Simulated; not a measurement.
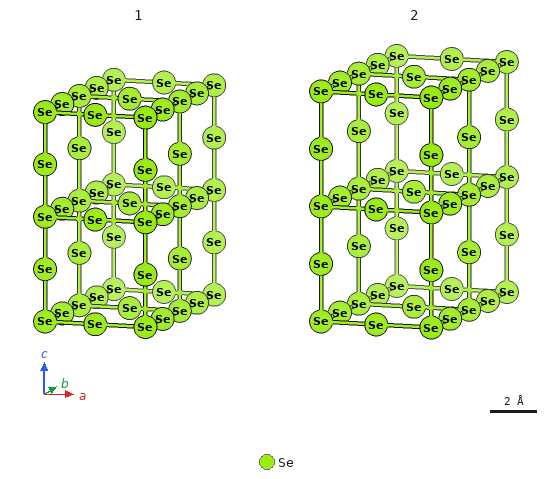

Two geometries of a crystal of Se (a generated structure, set up in Pm-3m) (coarse preliminary run), drawn at one scale. One is the start of a relaxation, the other its converged end. A ball-and-stick model of the cell of the calculation, repeated 1 × 2 × 2 with one cell outlined, seen slightly off an axis.

These are results of an electronic-structure code, DFT PBE, scalar-relativistic, plane waves, PAW, not measurements. (plane-wave cutoff 420 eV; k-point mesh 4 × 4 × 4; occupations gaussian; smearing width 0.1 eV; no spin polarisation; cell and atoms relaxed; force threshold 0.04 eV/Å; at most 70 steps)

**Which one is relaxed?**

Structure 2 is the relaxed one. The energy falls by 355 meV per atom in 3 accepted moves (4 points after the start). All forces vanish by symmetry, so only the cell relaxes. The pressure goes from 17.89 to −0.07 GPa. At 1 point the geometry stayed and the basis and grid were re-selected for the new cell (energy shift of 0.9 meV per atom at most each time). The atoms keep their places relative to the cell (all moves are under 0.005 Å). Cell: a = b = c 4.714 → 5.179 Å (+9.9 %). Volume +32.6 %. Some distances before and after: Se–Se 3.333 → 3.662 Å, Se–Se 2.357 → 2.590 Å. The space group stays Pm-3m (No. 221).

Cost: the PBE cell relaxation behind this (4 atoms in its input) took 11 s on one thread of Arm Neoverse V2, with a peak memory of 0.37 GiB. Launch command: `dft run input.yaml --threads 1 --pin off --max-ram 2560MiB --backend cpu --events-out ev --progress --plain --runs-dir out`. The host was shared with other jobs. The program was a development build.
